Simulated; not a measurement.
# Run report: MoS$_{2}$, geometry relaxation (part 2 of 2)

Continued. System: MoS$_{2}$ (6 atoms in the cell). Method: DFT, r2SCAN+rVV10, plane waves, PAW, no spin polarisation; cutoff 500 eV, 4×4×8 k-mesh, Fermi–Dirac smearing of 0.03 eV. The structure was built on a prototype by a generator. The geometry comes from this level: PBEsol.

Geometry of the input (Å; fractional positions):
```
5.8229  0.0000  0.0000
0.0000  5.8229  0.0000
0.0000  0.0000  3.1655
Mo 0.0000  0.0000  0.0000
Mo 0.5000  0.5000  0.5000
S  0.2848  0.2848  0.0000
S  0.2152  0.7848  0.5000
S  0.7848  0.2152  0.5000
S  0.7152  0.7152  0.0000
```

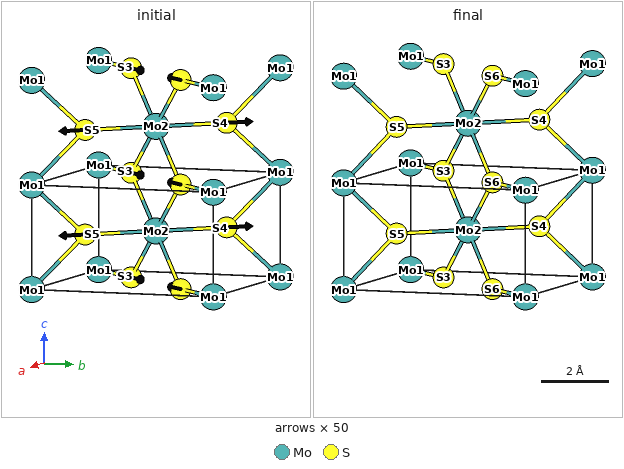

Fig. 1: Before (left) and after (right) the relaxation, at one scale (ball-and-stick view of the cell of the calculation, repeated 1 × 1 × 2, seen slightly off an axis). The black arrows give the displacements (without the part carried along by the change of the cell), magnified 50 times. Over 4 geometry steps the energy falls by 31.8 meV per cell of the calculation. The largest force component goes from 0.07 to under 0.0001 eV/Å. Pressure: 2.89 GPa at the start and 0.00 GPa at the end. The largest moves relative to the cell, 0.018 Å, are those of S3, S4, S5 and S6. Mo stays in place. Cell: a = b 5.823 → 5.830 Å (+0.1 %), c 3.166 → 3.229 Å (+2.0 %). Volume +2.3 %. Among the contacts that change: Mo1–S3 2.345 → 2.366 Å, Mo1–S4 2.376 → 2.386 Å. The space group stays P4_2/mnm (No. 136). A last SCF at the same geometry on a re-selected plane-wave basis shifts the energy by −0.6 meV per cell of the calculation. (Atoms are counted from 1 in the order of the input.)

```
basis re-selected at this cell: Δ(F+E_penalty+E_count) = -5.871e-4 eV, ΔP = +0.001 GPa vs the last step (what re-selecting the basis moved, of the pressure what is left beyond the Pulay correction that the steps carried, after the strain that the cell walked since its last selection, with what the two solves' SCF thresholds leave and, on support functions, any second-order correction that the steps lacked; it is no measure of the basis error at this ecutwfc). This SCF's stress stands 2.35e-3 GPa from its target on what of the cell is left free (relax.cell.stress_tol is 5.00e-2 GPa) and its largest allowed force component is 3.19e-5 eV/Å (relax.f_tol is 1.00e-2 eV/Å): within both
SCF converged after 6 iterations
Free energy (F): -13556.793191 eV
Harris-Foulkes:  -13556.793191 eV  (|F-HF|=3.64e-12)
Internal energy: -13556.784145 eV  (E = F + TS)
E sigma→0 (E₀):  -13556.788668 eV
Entropy (-TS):   -0.009046 eV (-1.508 meV/atom)
Fermi energy:    10.369341 eV
--- Per-component energies (eV) ---
  E_band       = -371.247436
  E_kinetic    = 1308.987808
  E_local      = -3237.412722  (includes V_loc(G=0)·N_el)
  E_nonlocal   = 396.215737
  E_hartree    = 1153.563331
  E_xc         = -718.435001
  E_vxc        = -888.923351  (∫ρ·V_xc dr)
  E_paw        = -8871.896866  (= ΣΔE_a)
  E_vpaw       = -308.556010  (= ΣTr[D̂ρ^β])
  E_aug_tail   = 0.000012  (compensation charges beyond the density's cutoff)
  E_vtau       = 51.314608  (kinetic-family band-sum trace: ∫τ·v_τ [+ j·A + Jᵃ·Aᵃ] dr)
  E_ewald      = -3586.924970
  E_core_change = -0.881474  (= ΣΔE_core)
  E_smearing   = -0.009046  (= −TS)
  E_closure    = 0.000000  (closes the sum)
  Σ components = -13556.793191   (vs F -13556.793191, Δ=0.00e0)
--- Forces (eV/Å), atoms counted from 1 ---
  atom   1  Mo     0.00000000     0.00000000     0.00000000
  atom   2  Mo     0.00000000     0.00000000     0.00000000
  atom   3  S     -0.00003192    -0.00003192     0.00000000
  atom   4  S      0.00003192    -0.00003192     0.00000000
  atom   5  S     -0.00003192     0.00003192     0.00000000
  atom   6  S      0.00003192     0.00003192     0.00000000
  max |Σ_I F_I| component: 3.44e-18 eV/Å
--- Stress (GPa, compression-positive) ---
        0.001279       0.000000       0.000000
        0.000000       0.001279       0.000000
        0.000000       0.000000       0.002350
  P = ⅓ Tr σ = 0.0016 GPa (0.016 kbar)
--- Band table (eV; the first three rows and the last of 30) ---
  k-point 0: bands = ["-53.1795", "-53.1784", "-26.5832", "-26.5832", "-26.5463", "-26.5463", "-26.4673", "-26.4643", "-5.0248", "-3.3550", "-3.1222", "-3.1222", "2.9396", "4.0217", "4.0471", "6.0773", "6.0773", "6.3254", "6.3254", "8.1598", "8.3187", "8.5781", "8.9092", "9.3825", "9.3825", "9.9171", "9.9171", "10.1251", "10.7017", "12.2265", "12.5611", "14.7827"]
  k-point 1: bands = ["-53.1769", "-53.1759", "-26.5793", "-26.5793", "-26.5410", "-26.5410", "-26.5033", "-26.5006", "-4.8435", "-3.2416", "-3.1145", "-3.1145", "3.1827", "4.1869", "4.2319", "5.4067", "5.4067", "6.9207", "6.9207", "7.0885", "7.9673", "8.6289", "8.6289", "9.0429", "9.1260", "10.0199", "10.3716", "10.5136", "10.5136", "12.4650", "12.5725", "14.2986"]
  k-point 2: bands = ["-53.1707", "-53.1700", "-26.5894", "-26.5874", "-26.5702", "-26.5702", "-26.5275", "-26.5275", "-4.3433", "-3.1020", "-3.1020", "-2.9833", "3.8290", "4.5507", "4.7783", "4.8797", "4.8797", "5.6117", "6.8335", "7.2508", "7.2508", "7.5637", "7.5637", "9.2438", "9.6499", "9.8505", "10.4522", "11.1246", "11.1246", "12.1509", "12.9588", "14.1605"]
  k-point 29: bands = ["-53.1617", "-53.1617", "-26.7085", "-26.7085", "-26.5581", "-26.5581", "-26.5078", "-26.5078", "-3.1857", "-3.1857", "-2.9302", "-2.9302", "3.9809", "3.9809", "4.3425", "4.3425", "5.5096", "5.5096", "5.6721", "5.6721", "7.7425", "7.7425", "8.6963", "8.6963", "10.3818", "10.3818", "10.4826", "10.4826", "11.9543", "11.9543", "13.9019", "13.9019"]
--- Relaxed structure (5 steps of the walk, 5 accepted, 1 SCFs on fresh bases) ---
  F+E_penalty+E_count = -13556.79319079 eV   max|allowed force component| = 3.192e-5 eV/Å   (the final SCF, on the basis selected at the relaxed cell)
  cell:  # Å, volume = 109.7538 Å³
    - [5.830091396199696, -7.374323684321956e-35, 0.0]
    - [-7.374323684321956e-35, 5.830091396199696, 0.0]
    - [0.0, 0.0, 3.2290071859700022]
  atoms:
    - { symbol: Mo, position: [-1.9861019013850754e-19, 1.4275107416205242e-19, 0.0] }
    - { symbol: Mo, position: [0.5, 0.5, 0.4999999999999999] }
    - { symbol: S, position: [0.2869557283119129, 0.2869557283119129, 0.0] }
    - { symbol: S, position: [0.21304427168808712, 0.786955728311913, 0.4999999999999999] }
    - { symbol: S, position: [0.786955728311913, 0.21304427168808712, 0.4999999999999999] }
    - { symbol: S, position: [0.7130442716880872, 0.7130442716880872, 0.0] }
```

**File v_z.tsv**
```
# z_ang	v_es[eV]	v_tot[eV]
# format = dft-planar-average/11
# xc	r2scan
# density_cutoff_ev	2500
# datasets	Mo=:simpson_from_first_knot:soft:shift=0	S=:simpson_from_first_knot:soft:shift=0
# lattice	5.830091396	-0.000000000	0.000000000
# lattice	-0.000000000	5.830091396	0.000000000
# lattice	0.000000000	0.000000000	3.229007186
# sites	6
# site	42	-0.000000000	0.000000000	0.000000000
# site	42	2.915045698	2.915045698	1.614503593
# site	16	1.672978123	1.672978123	0.000000000
# site	16	1.242067575	4.588023821	1.614503593
# site	16	4.588023821	1.242067575	1.614503593
# site	16	4.157113273	4.157113273	0.000000000
0.000000	2.508677e0	-9.386853e0
0.119593	2.675224e0	-9.223228e0
0.239186	3.176071e0	-8.544933e0
0.358779	4.017480e0	-7.519931e0
0.478371	5.163221e0	-6.250050e0
0.597964	6.416608e0	-4.842111e0
0.717557	7.372137e0	-3.790923e0
0.837150	7.592880e0	-3.544633e0
0.956743	6.962147e0	-4.242016e0
1.076336	5.797623e0	-5.533946e0
1.195929	4.559473e0	-6.922556e0
1.315521	3.554222e0	-8.056503e0
1.435114	2.883508e0	-8.951466e0
1.554707	2.550329e0	-9.353355e0
1.674300	2.550329e0	-9.353355e0
1.793893	2.883508e0	-8.951466e0
1.913486	3.554222e0	-8.056503e0
2.033079	4.559473e0	-6.922556e0
2.152671	5.797623e0	-5.533946e0
2.272264	6.962147e0	-4.242016e0
2.391857	7.592880e0	-3.544633e0
2.511450	7.372137e0	-3.790923e0
2.631043	6.416608e0	-4.842111e0
2.750636	5.163221e0	-6.250050e0
2.870229	4.017480e0	-7.519931e0
2.989821	3.176071e0	-8.544933e0
3.109414	2.675224e0	-9.223228e0
```

**Trajectory as extended XYZ (Å, eV, eV/Å), 6 frames, from step=1 to step=6**
```
6
Lattice="5.8229 0.0000 0.0000 0.0000 5.8229 0.0000 0.0000 0.0000 3.1655" Properties=species:S:1:pos:R:3:forces:R:3 step=1 energy=-13556.76083 pressure_GPa=2.89
Mo    0.0000    0.0000    0.0000    0.0000   0.0000   0.0000
Mo    2.9114    2.9114    1.5828    0.0000   0.0000   0.0000
S     1.6582    1.6582    0.0000    0.0697   0.0697   0.0000
S     1.2533    4.5696    1.5828   -0.0697   0.0697   0.0000
S     4.5696    1.2533    1.5828    0.0697  -0.0697   0.0000
S     4.1647    4.1647    0.0000   -0.0697  -0.0697   0.0000
6
Lattice="5.8095 0.0000 0.0000 0.0000 5.8095 0.0000 0.0000 0.0000 3.2748" Properties=species:S:1:pos:R:3:forces:R:3 step=2 energy=-13556.78227 pressure_GPa=-0.72
Mo    0.0000    0.0000    0.0000    0.0000   0.0000   0.0000
Mo    2.9048    2.9048    1.6374    0.0000   0.0000   0.0000
S     1.6725    1.6725    0.0000    0.0218   0.0218   0.0000
S     1.2322    4.5773    1.6374   -0.0218   0.0218   0.0000
S     4.5773    1.2322    1.6374    0.0218  -0.0218   0.0000
S     4.1370    4.1370    0.0000   -0.0218  -0.0218   0.0000
6
Lattice="5.8254 0.0000 0.0000 0.0000 5.8254 0.0000 0.0000 0.0000 3.2354" Properties=species:S:1:pos:R:3:forces:R:3 step=3 energy=-13556.79231 pressure_GPa=-0.04
Mo    0.0000    0.0000    0.0000    0.0000   0.0000   0.0000
Mo    2.9127    2.9127    1.6177    0.0000   0.0000   0.0000
S     1.6716    1.6716    0.0000    0.0157   0.0157   0.0000
S     1.2411    4.5843    1.6177   -0.0157   0.0157   0.0000
S     4.5843    1.2411    1.6177    0.0157  -0.0157   0.0000
S     4.1538    4.1538    0.0000   -0.0157  -0.0157   0.0000
6
Lattice="5.8321 0.0000 0.0000 0.0000 5.8321 0.0000 0.0000 0.0000 3.2285" Properties=species:S:1:pos:R:3:forces:R:3 step=4 energy=-13556.79254 pressure_GPa=-0.06
Mo    0.0000    0.0000    0.0000    0.0000   0.0000   0.0000
Mo    2.9160    2.9160    1.6143    0.0000   0.0000   0.0000
S     1.6741    1.6741    0.0000   -0.0111  -0.0111   0.0000
S     1.2419    4.5902    1.6143    0.0111  -0.0111   0.0000
S     4.5902    1.2419    1.6143   -0.0111   0.0111   0.0000
S     4.1579    4.1579    0.0000    0.0111   0.0111   0.0000
6
Lattice="5.8301 0.0000 0.0000 0.0000 5.8301 0.0000 0.0000 0.0000 3.2290" Properties=species:S:1:pos:R:3:forces:R:3 step=5 energy=-13556.79260 pressure_GPa=0.00
Mo    0.0000    0.0000    0.0000    0.0000   0.0000   0.0000
Mo    2.9150    2.9150    1.6145    0.0000   0.0000   0.0000
S     1.6730    1.6730    0.0000    0.0000   0.0000   0.0000
S     1.2421    4.5880    1.6145    0.0000   0.0000   0.0000
S     4.5880    1.2421    1.6145    0.0000   0.0000   0.0000
S     4.1571    4.1571    0.0000    0.0000   0.0000   0.0000
6
Lattice="5.8301 0.0000 0.0000 0.0000 5.8301 0.0000 0.0000 0.0000 3.2290" Properties=species:S:1:pos:R:3:forces:R:3 step=6 energy=-13556.79319 pressure_GPa=0.00
Mo    0.0000    0.0000    0.0000    0.0000   0.0000   0.0000
Mo    2.9150    2.9150    1.6145    0.0000   0.0000   0.0000
S     1.6730    1.6730    0.0000    0.0000   0.0000   0.0000
S     1.2421    4.5880    1.6145    0.0000   0.0000   0.0000
S     4.5880    1.2421    1.6145    0.0000   0.0000   0.0000
S     4.1571    4.1571    0.0000    0.0000   0.0000   0.0000
```

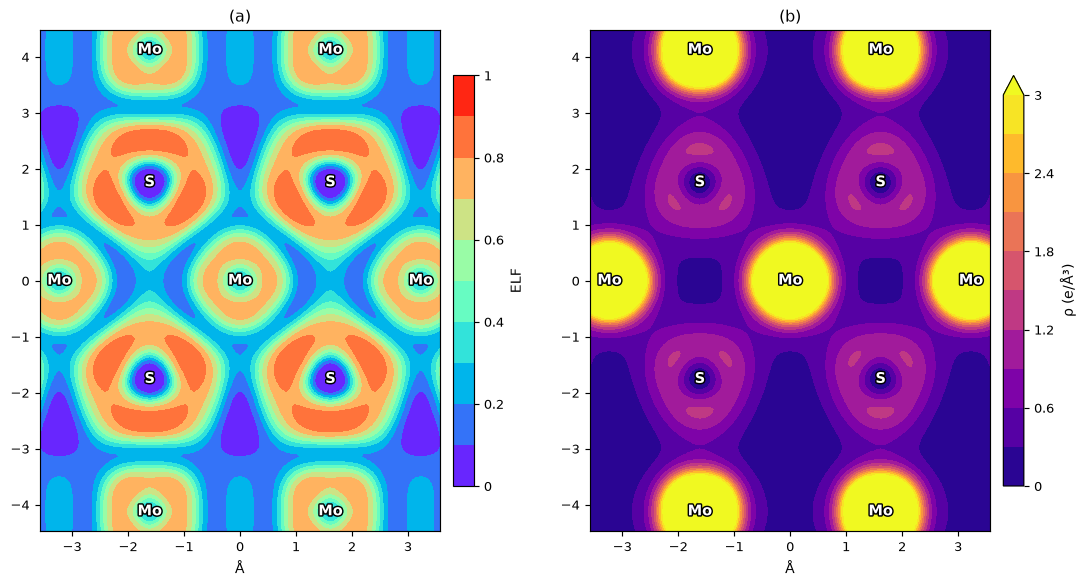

Fig. 2: (a) electron localisation function; (b) valence pseudo-density on the (110) plane of the conventional cell. Mo–S (2.37 Å): the density is about 0.6 e/Å³ at the midpoint; the ELF is about 0.35 at the midpoint. Away from the nuclei the density in this plane falls to 0.06 e/Å³ at its lowest. The strong features right at Mo lie inside the PAW spheres (semicore, d or f shells) and say nothing about bonding. The fields are those of the smooth PAW valence density.

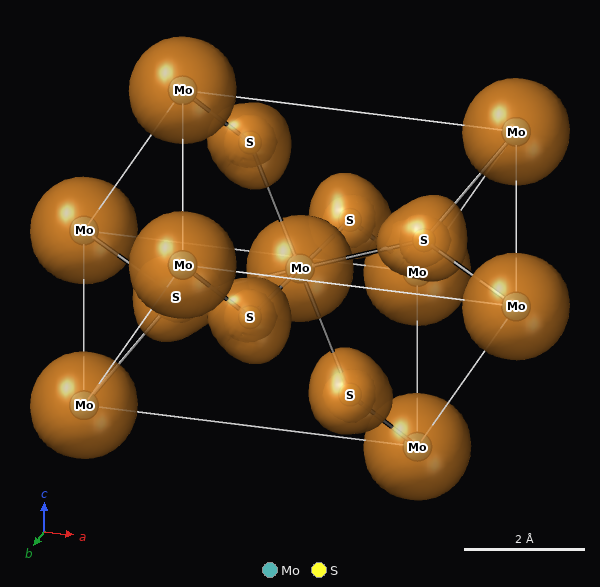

Fig. 3: Isosurface of the valence pseudo-density at 1 e/Å³ (orange), seen at an oblique angle. Sticks mark near contacts. The outline is the cell set on symmetry axes. At this value the density breaks into separate islands; it holds about 45 % of the electrons treated as valence (semicore included). It is pinched off along the Mo–S (2.37 Å) contacts. On the grid the lowest density along these lines, outside the cores, is 0.59 e/Å³ (Mo–S, 2.37 Å).

**Summary**

| quantity | value |
| --- | --- |
| outcome | converged |
| space group (tolerance 0.01 Å) | P4₂/mnm (136) |
| electrons treated | 52 |
| free energy | −13556.7932 eV |
| Fermi energy | 10.369 eV |
| band gap | none (metallic) |
| pressure | 0.00 GPa |
| final volume | 109.75 Å³ |
| largest force (length of the vector) at the end | under 0.001 eV/Å |
| final cell | a = 5.830 Å, b = 5.830 Å, c = 3.229 Å, α = 90.00°, β = 90.00°, γ = 90.00° |
| wall time | 2 min (CPU time 3.9 min) |
| peak memory | 0.73 GiB |

Hardware: 2 threads of Arm Neoverse N1. The host was shared with other jobs. The program was a development build.
